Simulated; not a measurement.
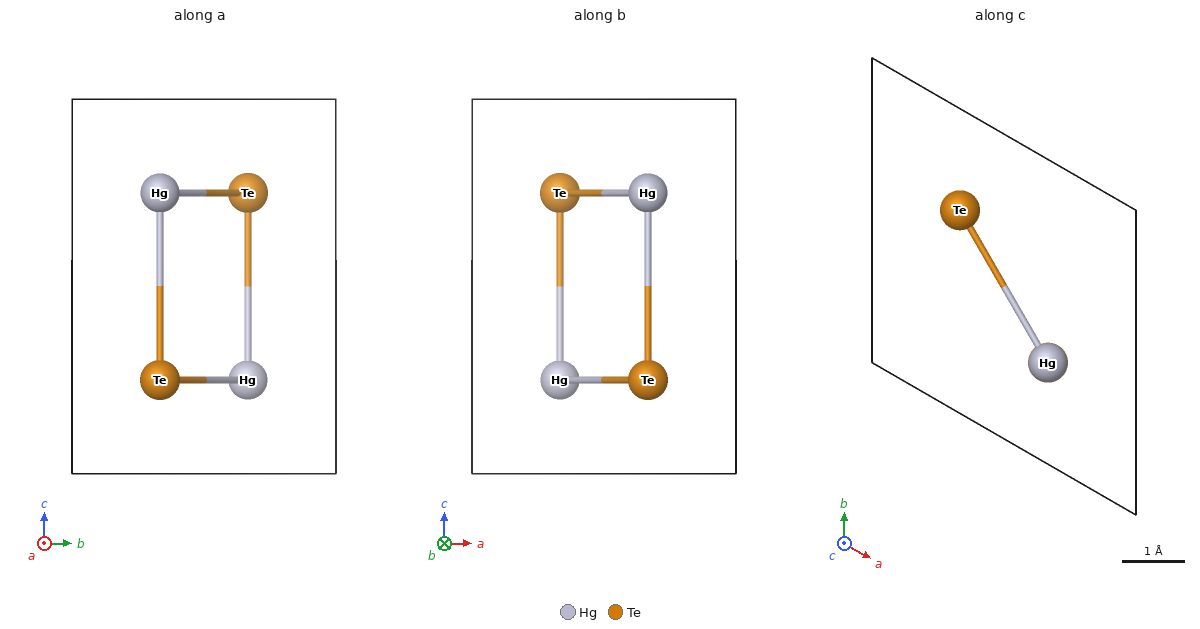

Structure drawing (ball-and-stick), viewed along the a axis, along the b axis and along the c axis. The outline marks the conventional unit cell.

Lattice parameters: a = 4.929 Å, b = 4.929 Å, c = 6.053 Å, α = 90.00°, β = 90.00°, γ = 120.00°. Put a along x and b in the xy plane.

### Reconstruct the structure as a POSCAR file.

```
Hg Te
1.0
     4.929    0.000    0.000
    -2.464    4.268    0.000
     0.000    0.000    6.053
Hg Te
2 2
Direct
  0.3333 0.6667 0.2500
  0.6667 0.3333 0.7500
  0.6667 0.3333 0.2500
  0.3333 0.6667 0.7500
```

The model was built from a structure type filled with these elements by a generator (whether the compound takes this form wasn't checked). Relaxation method: DFT, LDA, plane waves, PAW.

The LDA relaxation behind this (4 atoms in its input) took 1.8 min of wall time on 2 threads (processor not recorded). The program was a development build.
